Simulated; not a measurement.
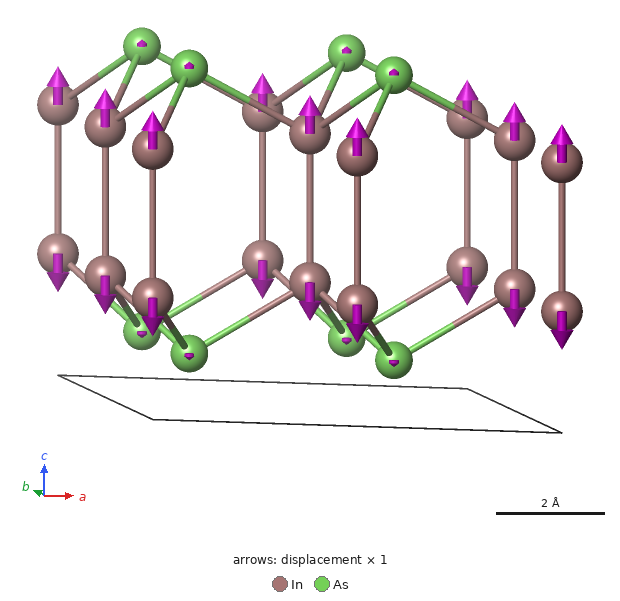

A relaxation of a free-standing layer of InAs (a generated structure, set up in P-6m2) (coarse preliminary run). The starting structure is drawn; purple arrows show the displacements (the part carried along by the change of the cell is left out), at their true length.

A ball-and-stick model of the 2 × 2 repeat of the cell, outlined in the plane, without the vacuum, seen slightly off an axis.

Level of theory: DFT PBE, scalar-relativistic, plane waves, PAW. (plane-wave cutoff 420 eV; k-point mesh 6 × 6 × 1; occupations gaussian; smearing width 0.1 eV; no spin polarisation; cell and atoms relaxed; force threshold 0.04 eV/Å; at most 70 steps)

### Atoms of which element are displaced furthest, and by how much?

Indium: up to 0.72 Å, against 0.13 Å for arsenic.

### What happened in the run?

The energy falls by 104 meV per atom in 10 accepted moves (11 points after the start). Largest force component: 0.46 eV/Å at the start, 0.0033 eV/Å at the end. The SCF was repeated once at an unchanged geometry on a basis and grid sized afresh for the cell, which shifted the energy by 1.5 meV per atom at most. The largest moves relative to the cell and the layer's centre, 0.72 Å, are those of In atoms. By element the largest moves are In 0.72 Å, As 0.13 Å. In the plane the drawn cell goes a 7.969 → 8.705 Å (+9.2 %), b 7.969 → 8.705 Å (+9.2 %). Near-neighbour distances that change, for instance: In–In 2.789 → 4.227 Å, As–In 2.629 → 2.603 Å. Near contacts open, among them: In–In (2.79 → 4.23 Å). Among the angles between lasting bonds that change: In–As–In 98.6° → 113.4°, As–In–As 98.6° → 113.4°. The program noted that it reset the height of the cell. Cost: 2.1 min on 1 thread of Arm Neoverse V2, on a shared host, peak memory 0.61 GiB.
